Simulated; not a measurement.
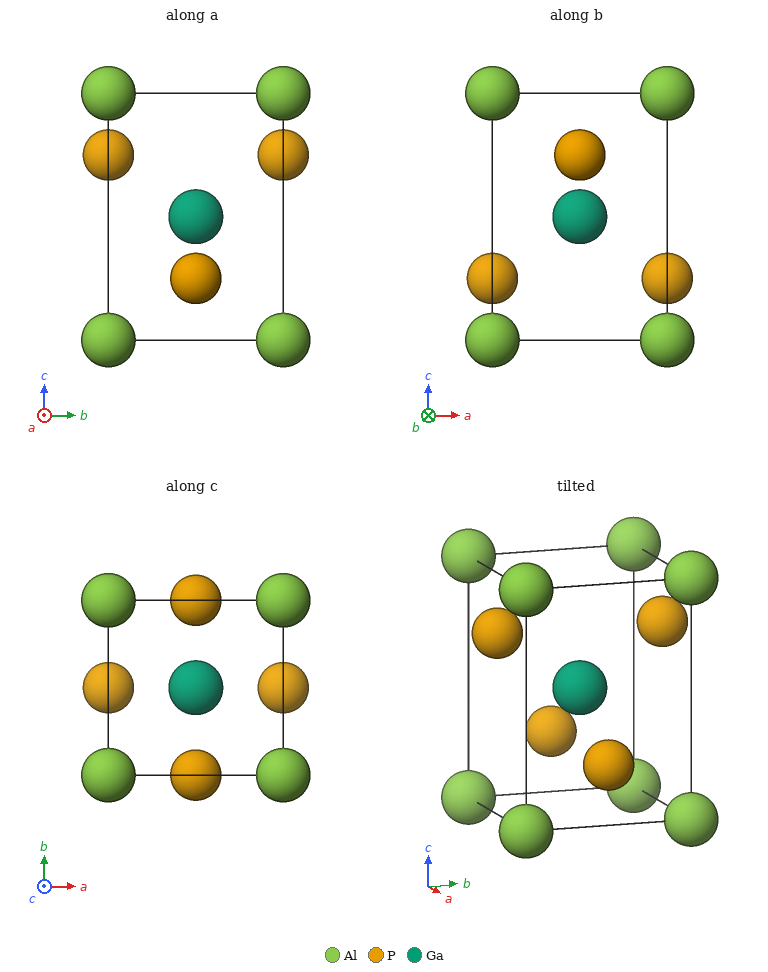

The figure gives a spheres-only picture of the atoms, viewed along the a axis, along the b axis, along the c axis and slightly off an axis. The frame is the conventional unit cell; atoms at its boundary are shown with their periodic copies.

Lattice parameters: a = 3.868 Å, b = 3.868 Å, c = 5.459 Å, α = 90.00°, β = 90.00°, γ = 90.00°. Put a along x and b in the xy plane.

**Put the structure into a POSCAR file.**

```
Al P Ga
1.0
     3.868    0.000    0.000
     0.000    3.868    0.000
     0.000    0.000    5.459
Al P Ga
1 2 1
Direct
  0.0000 0.0000 0.0000
  0.0000 0.5000 0.2498
  0.5000 0.0000 0.7502
  0.5000 0.5000 0.5000
```

The structure comes from a structure type filled with these elements by a generator (whether the compound takes this form wasn't checked). Earlier steps of the study may have refined or changed the cell and positions. It was the input of a calculation with the program.

Run time: the run behind this (4 atoms in its input) took 2 min of wall time on 2 threads (processor not recorded). The command was `dft run input.yaml --threads 2 --pin off --max-ram 2211MiB --backend cpu --events-out ev --progress --plain --runs-dir out`. The program was a development build.
